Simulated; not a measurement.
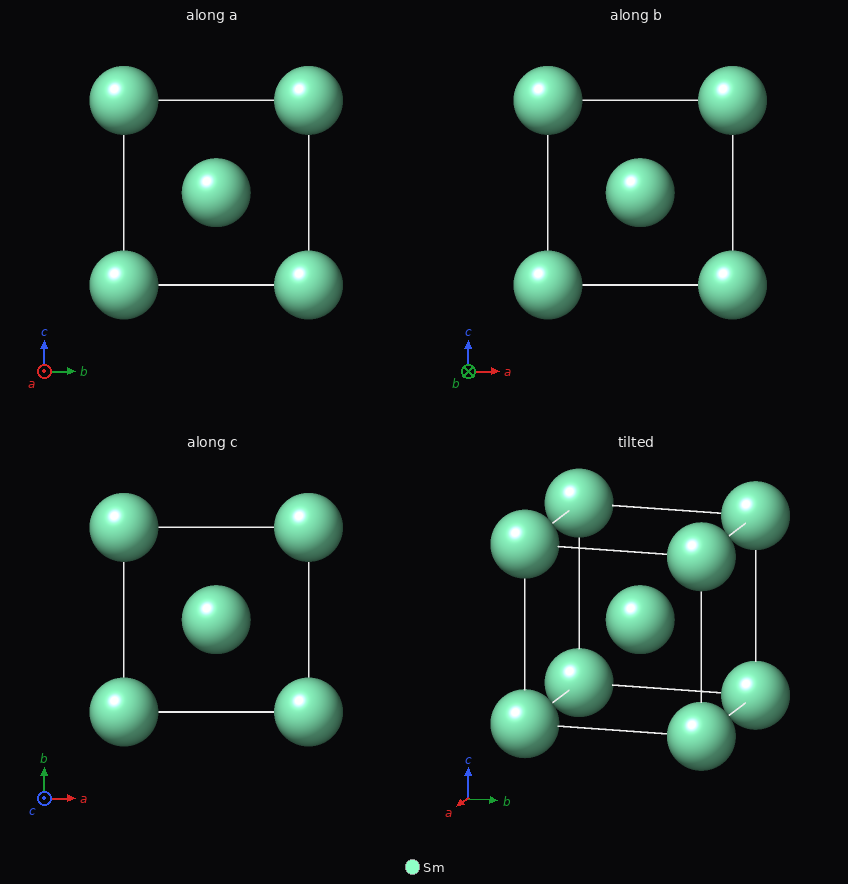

Spheres-only representation of a periodic structure, projected along the a axis, along the b axis, along the c axis and slightly off an axis. The lines enclose the conventional unit cell; boundary atoms appear with their images.

Lattice parameters: a = 4.290 Å, b = 4.290 Å, c = 4.290 Å, α = 90.00°, β = 90.00°, γ = 90.00°. Put a along x and b in the xy plane.

Write down what is shown as a POSCAR file.

Answer.
```
Sm
1.0
     4.290    0.000    0.000
     0.000    4.290    0.000
     0.000    0.000    4.290
Sm
2
Direct
  0.0000 0.0000 0.0000
  0.5000 0.5000 0.5000
```

Provenance: a structure type filled with this element by a generator (whether the element takes this form wasn't checked). Earlier steps of the study may have refined or changed the cell and positions. It went into a calculation with the program.

The PBE single point behind this needed 5.7 s of wall time on 2 threads (processor not recorded). The program was a development build.
